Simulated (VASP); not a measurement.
## A series of single points on Al

System: Al (5 atoms in the cell).
Method: Kohn-Sham DFT of a periodic cell, PBE, VASP PAW PBE potentials, recommended, no spin polarisation (VASP 6.6.1).

The 7 runs differ only in the geometry, by an even scaling of the cell at fixed fractional positions. The structure was built on a prototype by a generator; it need not be a known phase.

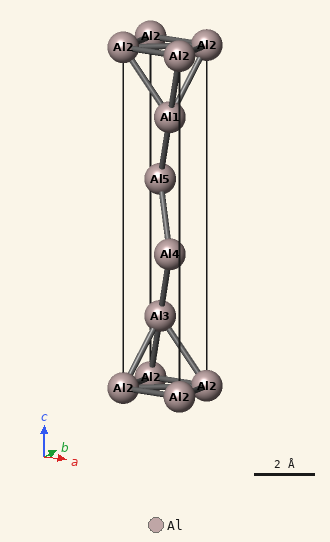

Figure 1. The structure of run 4 (ball-and-stick view of the cell of the calculation, seen slightly off an axis; atoms are numbered from 1 in the order of the input).

**INCAR of run 4**
```
ALGO = Normal
EDIFF = 1E-7
ENCUT = 520
GGA = PE
ISIF = 2
ISMEAR = -1
LASPH = True
LCHARG = True
LELF = True
LREAL = False
LVHAR = True
LWAVE = False
NBANDS = 16
NELM = 60
PREC = Accurate
SIGMA = 0.05
```

**KPOINTS of run 4**
```
k-points
0
Gamma
  11 11 3
```

**POSCAR of run 4**
```
Al
1.0
    2.8712000000      0.0000000000      0.0000000000
   -1.4356000000      2.4865300000      0.0000000000
    0.0000000000      0.0000000000     11.6013500000
Al
5
Direct
    0.6666700000      0.3333300000      0.8013400000
    0.0000000000      0.0000000000      0.0000000000
    0.3333300000      0.6666700000      0.1986600000
    0.6666700000      0.3333300000      0.3988800000
    0.3333300000      0.6666700000      0.6011200000
```

Command:
```bash
cat potpaw_PBE.64/Al/POTCAR > POTCAR
mpirun -np 1 vasp_std > vasp.out
```

Run 2 has the same physical settings and fractional positions; its lattice vectors (Å) are:
```
   2.832395    0.000000    0.000000
  -1.416198    2.452924    0.000000
   0.000000    0.000000   11.444556
```

**Results, with one run withheld**

| run | volume per atom (Å³) | free energy per atom, from the lowest run given (meV) | pressure (GPa) |
| --- | --- | --- | --- |
| 1 | 15.571 | 15.81 | 5.44 |
| 2 | 15.903 | ? | ? |
| 3 | 16.234 | 1.56 | 1.58 |
| 4 | 16.565 | 0.00 | −0.05 |
| 5 | 16.896 | 1.62 | −1.50 |
| 6 | 17.228 | 6.07 | −2.79 |
| 7 | 17.559 | 13.05 | −3.94 |

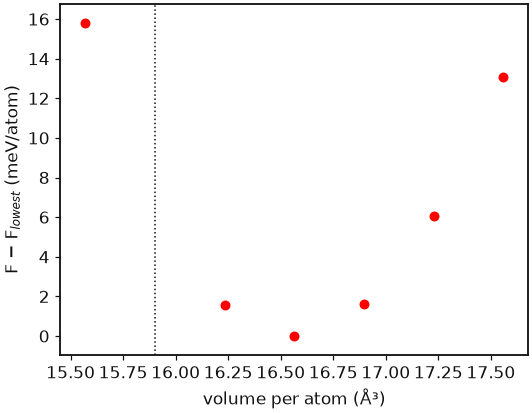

Figure 2. Free energy per atom of the runs given; the dotted line marks run 2.

Estimate the energy of run 2 from the others.

A cubic polynomial in V^(−2/3) (the Birch–Murnaghan form), fitted to the 6 runs given, misses them by at most 0.01 meV per atom. With x = V^(−2/3) − 0.15334 Å⁻², it reads F = 0.13857 − 455.68 x + 3.7582e+05 x² + 8.7158e+05 x³ (meV per atom). At run 2 it gives 6.67 meV per atom, and the run itself gives 6.69. The slope of the fit gives a pressure −dF/dV of 3.40 GPa there, and the run prints 3.40 GPa. The fit has its minimum at 16.556 Å³ per atom, where V d²F/dV² gives 76.9 GPa. Cell shape and fractional positions are held, so this is the stiffness under even scaling; the relaxed bulk modulus wasn't computed.

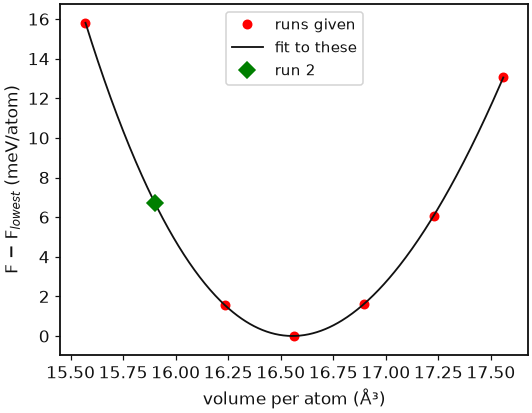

Figure 3. The fit and the withheld run.

**OSZICAR and lines of OUTCAR (run 2)**
```
N       E                     dE             d eps       ncg     rms          rms(c)
DAV:   1     0.999680897800E+01    0.99968E+01   -0.48467E+03  3264   0.699E+02
DAV:   2    -0.179384428905E+02   -0.27935E+02   -0.25693E+02  4472   0.985E+01
DAV:   3    -0.187620101876E+02   -0.82357E+00   -0.81781E+00  4312   0.144E+01
DAV:   4    -0.187673859690E+02   -0.53758E-02   -0.53752E-02  4088   0.150E+00
DAV:   5    -0.187674534088E+02   -0.67440E-04   -0.67439E-04  4352   0.166E-01    0.304E+00
DAV:   6    -0.186977797575E+02    0.69674E-01   -0.11517E-02  4424   0.630E-01    0.180E+00
DAV:   7    -0.186503056722E+02    0.47474E-01   -0.25328E-02  4168   0.908E-01    0.246E-01
DAV:   8    -0.186481788091E+02    0.21269E-02   -0.51637E-03  4048   0.441E-01    0.209E-01
DAV:   9    -0.186480798074E+02    0.99002E-04   -0.48787E-04  3480   0.121E-01    0.134E-01
DAV:  10    -0.186479560443E+02    0.12376E-03   -0.63375E-05  4304   0.371E-02    0.124E-01
DAV:  11    -0.186479432850E+02    0.12759E-04   -0.76847E-06  4040   0.152E-02    0.335E-02
DAV:  12    -0.186479432499E+02    0.35083E-07   -0.19881E-07  4064   0.252E-03
   1 F= -.18647943E+02 E0= -.18639030E+02  d E =-.178265E-01
[... from OUTCAR:]
  free energy    TOTEN  =       -18.64794325 eV
  energy without entropy =      -18.63011672  energy(sigma->0) =      -18.63902999
 E-fermi :   8.4266     XC(G=0): -10.3311     alpha+bet :-15.4352
  free  energy   TOTEN  =       -18.6479432499 eV
  energy  without entropy=      -18.6301167247  energy(sigma->0) =      -18.63902999
```

Wall times with 5 atoms in the input: PBE single point, 42 s; PBE equation of state (6 runs), 44 to 47 s each. They ran on one MPI rank of Intel Xeon 6975P-C (Granite Rapids). Each time covers all that its run computed. The hosts were shared with other jobs.
